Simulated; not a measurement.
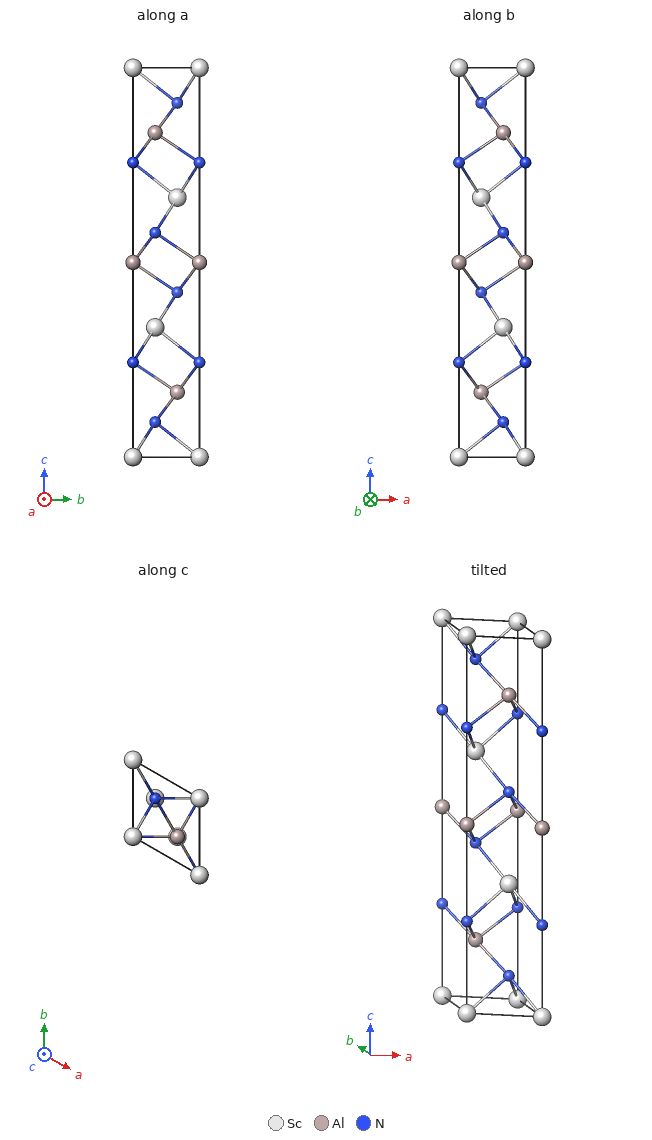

We look at a ball-and-stick model of the crystal along the a axis, along the b axis, along the c axis and slightly off an axis. The edges of the conventional unit cell are marked.

Lattice parameters: a = 3.0369 Å, b = 3.0369 Å, c = 15.3965 Å, α = 90.000°, β = 90.000°, γ = 120.000°.

Put the structure into a CIF in P1 with every atom of the cell, with free fractional coordinates to two decimals.

Answer.
```cif
data_structure
_symmetry_space_group_name_H-M 'P 1'
_symmetry_Int_Tables_number 1
_cell_length_a 3.0369
_cell_length_b 3.0369
_cell_length_c 15.3965
_cell_angle_alpha 90.000
_cell_angle_beta 90.000
_cell_angle_gamma 120.000
_cell_volume 122.98
loop_
_atom_site_label
_atom_site_type_symbol
_atom_site_fract_x
_atom_site_fract_y
_atom_site_fract_z
_atom_site_occupancy
Sc1 Sc 0.00 0.00 0.00 1
Al1 Al 0.6667 0.3333 0.8333 1
N1 N 0.3333 0.6667 0.91 1
N2 N 0.00 0.00 0.76 1
Sc2 Sc 0.6667 0.3333 0.3333 1
Al2 Al 0.3333 0.6667 0.1667 1
N3 N 0.00 0.00 0.24 1
N4 N 0.6667 0.3333 0.09 1
Sc3 Sc 0.3333 0.6667 0.6667 1
Al3 Al 0.00 0.00 0.50 1
N5 N 0.6667 0.3333 0.58 1
N6 N 0.3333 0.6667 0.42 1
```

The initial geometry was a structure type filled with these elements by a generator (whether the compound takes this form wasn't checked). The cell was then strained or its atoms displaced on purpose. A calculation with the program used it as input.

At this level of theory the cell isn't at rest (stretched, at -11 GPa), so its distances can differ from those at equilibrium, the more so the softer the solid.

Run time: the HSE06 single point behind this (4 atoms in its input) took 1.7 min of wall time on 4 threads of Arm Neoverse N1, with a peak memory of 1.6 GiB. Launch command: `dft run input.yaml --threads 4 --pin off --max-ram 3686MiB --backend cpu --events-out ev --progress --plain --runs-dir out`. The host was shared with other jobs. The program was a development build.
